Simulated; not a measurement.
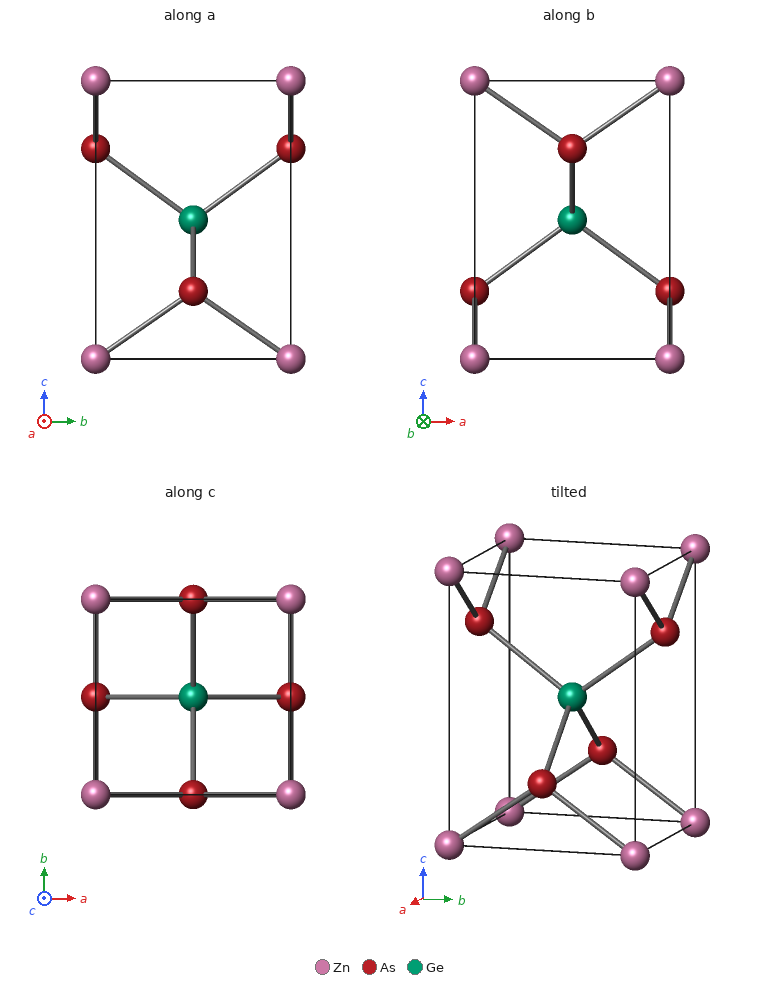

The crystal in a ball-and-stick representation, seen along the a axis, along the b axis, along the c axis and slightly off an axis. Lines trace the edges of the conventional unit cell.

Lattice parameters: a = 3.9868 Å, b = 3.9868 Å, c = 5.6786 Å, α = 90.000°, β = 90.000°, γ = 90.000°.

> Put the structure into a CIF in P1 with every atom of the cell, with free fractional coordinates to two decimals.

```cif
data_structure
_symmetry_space_group_name_H-M 'P 1'
_symmetry_Int_Tables_number 1
_cell_length_a 3.9868
_cell_length_b 3.9868
_cell_length_c 5.6786
_cell_angle_alpha 90.000
_cell_angle_beta 90.000
_cell_angle_gamma 90.000
_cell_volume 90.26
loop_
_atom_site_label
_atom_site_type_symbol
_atom_site_fract_x
_atom_site_fract_y
_atom_site_fract_z
_atom_site_occupancy
Zn1 Zn 0.00 0.00 0.00 1
As1 As 0.00 0.50 0.24 1
Ge1 Ge 0.50 0.50 0.50 1
As2 As 0.50 0.00 0.76 1
```

Its origin is a structure type filled with these elements by a generator (whether the compound takes this form wasn't checked). Earlier steps of the study may have refined or changed the cell and positions. It was the input of a calculation with the program.

The LDA single point behind this (4 atoms in its input) took 4.5 s of wall time on 2 threads (processor not recorded). Launch command: `dft run input.yaml --threads 2 --pin off --max-ram 2211MiB --backend cpu --events-out ev --progress --plain --runs-dir out`. The program was a development build.
